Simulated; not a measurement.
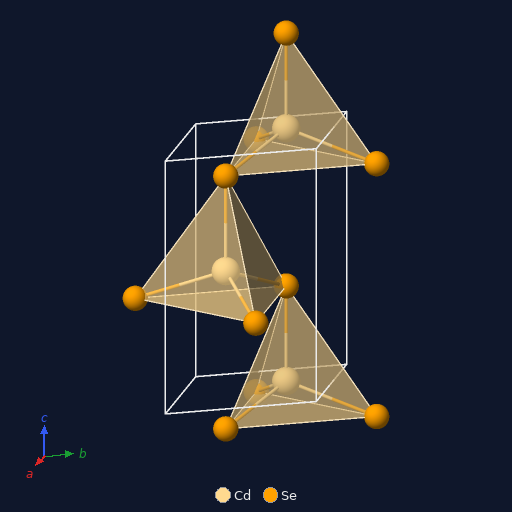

System: CdSe, space group P6_3mc (No. 186) (cell built by us, not taken from a database). The picture shows the cell.

The given structure:
```xyz
4
Lattice="4.3407 0.0000 0.0000 -2.1704 3.7592 0.0000 0.0000 0.0000 7.0766" Properties=species:S:1:pos:R:3 pbc="T T T"
Cd    0.0000    2.5061   -0.0034
Cd    2.1704    1.2531    3.5350
Se    0.0000    2.5061    2.6571
Se    2.1704    1.2531    6.1954
```

How it was computed, with an electronic-structure code: Born effective charges by linear response at the zone centre, in units of the proton charge, Cartesian axes of the given cell; DFT, r2SCAN, plane waves, PAW. Level: r2SCAN, no spin polarisation.

- periodic directions: 3
- potentials: PAW
- wave cutoff: 500 eV
- k mesh: 6×6×4

Describe the result: the mean Born effective charge of each atom. The cases: Cd 1; Cd 2; Se 1; Se 2.

All are equal in size, 2.23 e, and the charges add up to 0.00 e. The diagonal components of each atom differ by at most 0.10 e. The Born charge xx, in e, is 2.198 for Cd 1, 2.198 for Cd 2, −2.198 for Se 1 and −2.198 for Se 2. The Born charge zz, in e, is 2.294 for Cd 1, 2.294 for Cd 2, −2.294 for Se 1 and −2.294 for Se 2.

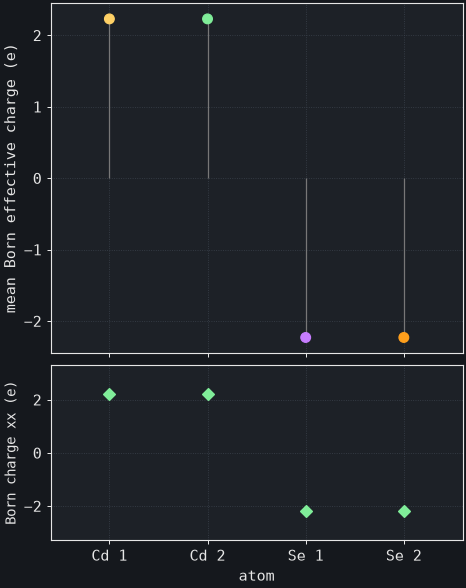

The run behind this (4 atoms in its input) took 2.4 min (wall time) on 4 threads of Arm Neoverse V2, with a peak memory of 2 GiB. Launch command: `dft run input.yaml --threads 4 --pin off --max-ram 7372MiB --backend cpu --events-out ev --progress --plain --runs-dir out`. The host was shared, so the time is rough. The program was a development build.
